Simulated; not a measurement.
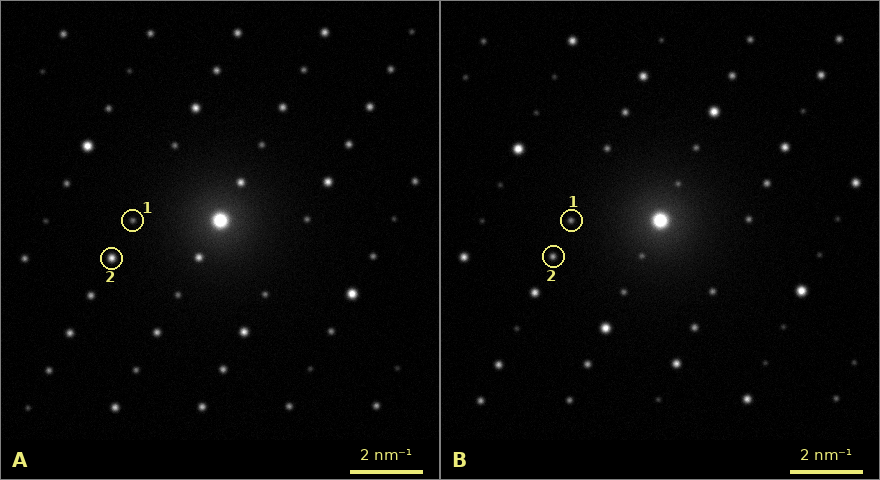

Kinematic electron diffraction patterns (120 kV, B = 0.5 Å², same scale) along [010] of the run's own cell, for the start and the end of one relaxation of CeTe2 with DFT PBE, scalar-relativistic, plane waves, PAW. k mesh 6×6×4. The start is a known structure type, and the relaxation ends in the nearest stationary point of its symmetry, not necessarily the ground state. Spot 1 is -1 0 1 and spot 2 is -1 0 2 in both.

Start structure:

```
CELL_PARAMETERS angstrom
4.74364 0.00000 0.00000
0.00000 4.74364 0.00000
0.00000 0.00000 8.36313
ATOMIC_POSITIONS crystal
Ce 0.50000 0.00000 0.20580
Ce 0.00000 0.50000 0.79420
Te 0.50000 0.00000 0.64970
Te 0.00000 0.50000 0.35030
Te 0.00000 0.00000 0.00000
Te 0.50000 0.50000 0.00000
```

Q: Which pattern belongs to the start structure, and which to the relaxed one?

A: A is the start: its cell gives d(1) = 4.126 Å, d(2) = 3.137 Å and an angle of 19.0°. B is the relaxed structure, with d(1) = 4.043 Å (-2.0 %), d(2) = 3.178 Å (+1.3 %) and 18.5°.

Q: Name reflections whose intensity changes strongly on relaxation.

A: 1 0 4 goes from 17 to 0.49 % of the strongest spot; 0 0 1 goes from 21 to 1.1 % of the strongest spot; 0 0 3 goes from 16 to 77 % of the strongest spot.

Q: What did the relaxation do to the structure and the energy?

A: The volume changed by -2.6 % to 30.56 Å³ an atom; with the mean shift removed, the atoms moved by up to 0.55 Å relative to the cell (Ce most); the space group stayed P4/nmm (No. 129); the free energy fell by 340 meV an atom. Relaxed cell: a = 4.537 Å, b = 4.537 Å, c = 8.908 Å, α = 90.00°, β = 90.00°, γ = 90.00°.

Timing: a run of the PBE cell relaxation behind this (6 atoms in its input) took 77 s of wall time on 4 threads of Arm Neoverse V1, with a peak memory of 0.77 GiB. The command was `dft run input.yaml --threads 4 --pin off --max-ram 8192MiB --backend cpu --events-out ev --progress --plain --runs-dir out`. The host was shared, so the time is rough. The program was a development build.
